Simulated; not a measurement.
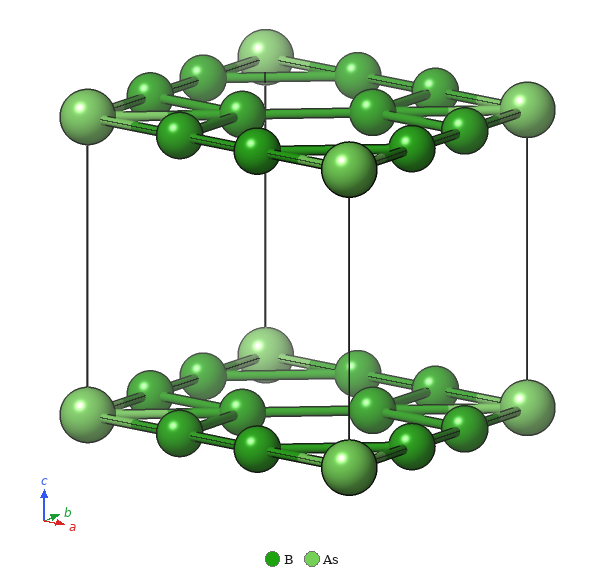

The crystal in a ball-and-stick representation, seen slightly off an axis. The conventional unit cell is outlined; an atom on or near a face, edge or corner is repeated at each equivalent position. Cell: a = 5.46 Å, b = 5.46 Å, c = 3.72 Å, α = 90.00°, β = 90.00°, γ = 120.00°.

Origin of the cell: a random cell made by a generator, so it need not be a real form of the compound. Earlier steps of the study may have refined or changed the cell and positions. A calculation with the program used it as input.

> What structure is drawn here?

The solid is B$_{6}$As. Its lattice is primitive hexagonal, its space group P6/mmm (No. 191). The cell has 7 atoms, namely 6 B, 1 As. Neighbours within bonding distance: B 4 and As 6.

The numbers come from DFT PBE, scalar-relativistic, plane waves, PAW, using a 420 eV plane-wave basis, 9×9×10 k-mesh, Gaussian smearing of 0.1 eV, no spin polarisation.

> Classify it as metallic or gapped, with the value.

A metal: bands cross the Fermi level.

> What are the atomic charges by Bader's partition?

B +0.02 e; As -0.11 e.

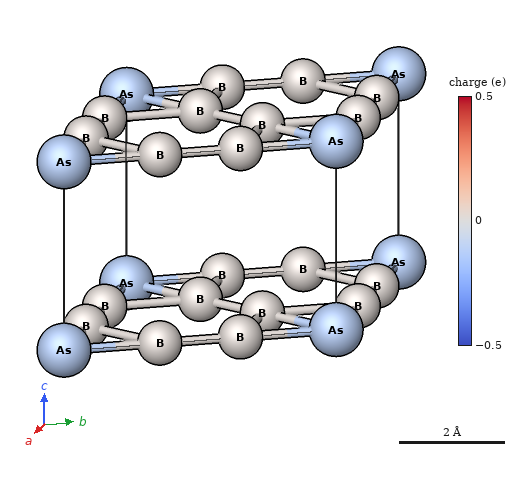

The atoms coloured by those charges. The run's cell of 7 atoms is drawn.

> Are forces and stress small enough to call this relaxed?

Yes. All forces vanish to within 0.01 eV/Å. The pressure is 0.0 GPa, close to zero.

The PBE single point behind this (7 atoms in its input) took 93 s of wall time on one thread of Arm Neoverse V1, with a peak memory of 0.51 GiB. Launch command: `dft run input.yaml --threads 1 --pin off --max-ram 2048MiB --backend cpu --events-out ev --progress --plain --runs-dir out`. The host was shared, and the program was a development build.
